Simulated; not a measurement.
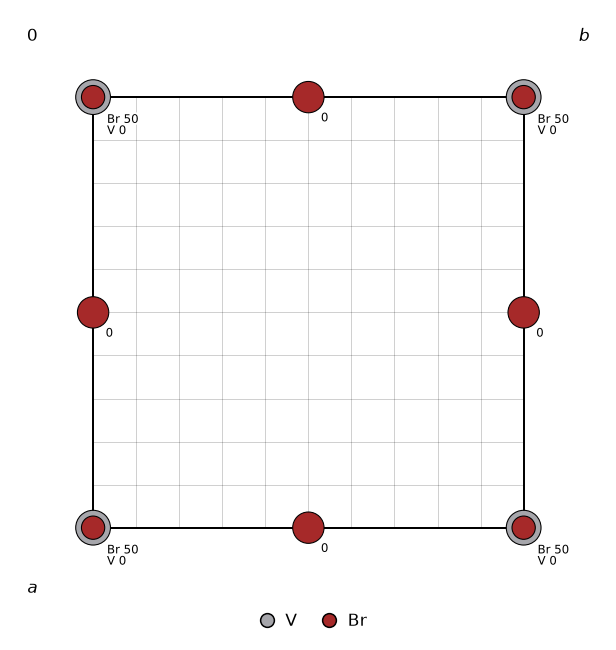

Plan of a unit cell projected along c (a down the page, b across); the numbers are heights in hundredths of c, and atoms on the cell's edges are repeated. The grid marks tenths of a and b. Source: the input geometry of an electronic-structure calculation (not necessarily at equilibrium); the starting structure was generated, so it need not be a known form of this composition. All values are computed from the atomic coordinates in the standard setting (tolerance 0.002 Å).

a = 5.200 Å, b = 5.200 Å, c = 5.200 Å, α = 90.00°, β = 90.00°, γ = 90.00°.

Question: What does the cell contain?

Answer: 1 V, 3 Br: VBr3, Z = 1.

Question: Give the fractional coordinates of all atoms, to two places.

Answer:
| atom | x | y | z |
| --- | --- | --- | --- |
| V | 0.00 | 0.00 | 0.00 |
| Br | 0.50 | 0.00 | 0.00 |
| Br | 0.00 | 0.00 | 0.50 |
| Br | 0.00 | 0.50 | 0.00 |

Cost: the PBEsol single point behind this (4 atoms in its input) took 6.8 s of wall time on 4 threads (processor not recorded). The program was a development build.
